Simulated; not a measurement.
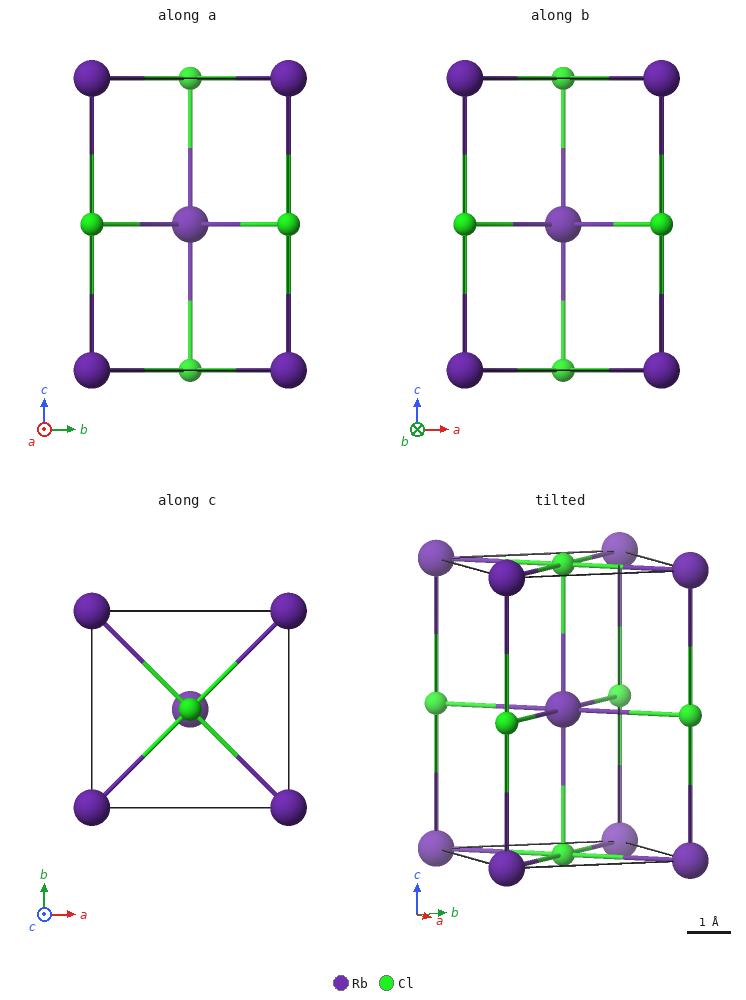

We look at a ball-and-stick model of the crystal along the a axis, along the b axis, along the c axis and slightly off an axis. Thin lines show the conventional unit cell, with boundary atoms drawn in all their periodic places.

Lattice parameters: a = 4.675 Å, b = 4.675 Å, c = 6.942 Å, α = 90.00°, β = 90.00°, γ = 90.00°. Put a along x and b in the xy plane.

Q: Record the structure as a POSCAR file.

A:
```
Rb Cl
1.0
     4.675    0.000    0.000
     0.000    4.675    0.000
     0.000    0.000    6.942
Rb Cl
2 2
Direct
  0.0000 0.0000 0.0000
  0.5000 0.5000 0.5000
  0.5000 0.5000 0.0000
  0.0000 0.0000 0.5000
```

Origin of the cell: a structure type filled with these elements by a generator (whether the compound takes this form wasn't checked). The cell was then strained or its atoms displaced on purpose. The program was used for an electronic-structure calculation on it.

The HSE06 single point behind this (2 atoms in its input) took 14 s of wall time on 4 threads of Arm Neoverse V1, with a peak memory of 0.82 GiB. The host was shared, so the time is rough. The program was a development build.
